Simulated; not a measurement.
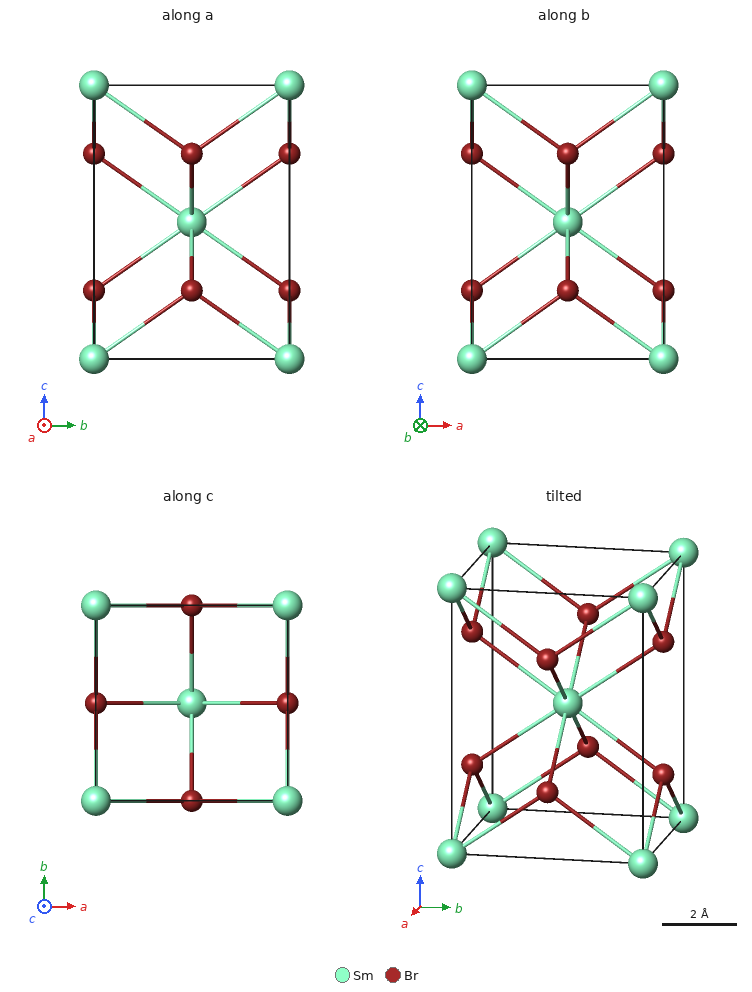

The crystal in a ball-and-stick representation, seen along the a axis, along the b axis, along the c axis and slightly off an axis. The conventional unit cell is outlined; an atom on or near a face, edge or corner is repeated at each equivalent position.

Lattice parameters: a = 5.206 Å, b = 5.311 Å, c = 7.436 Å, α = 90.00°, β = 90.00°, γ = 90.00°.

Q: Write down what is shown as a table of Wyckoff sites.

A: Space group Immm (No. 71).
| atom | site | x | y | z |
| --- | --- | --- | --- | --- |
| Sm | 2a | 0.0000 | 0.0000 | 0.0000 |
| Br | 4j | 0.0000 | 0.5000 | 0.7500 |

The cell started as a structure type filled with these elements by a generator (whether the compound takes this form wasn't checked). The cell was then strained or its atoms displaced on purpose. The program was used for an electronic-structure calculation on it.

Cost: the PBE+U single point behind this (3 atoms in its input) needed 13 s on 2 threads of Arm Neoverse V2, with a peak memory of 0.55 GiB. The host was shared, and the program was a development build.
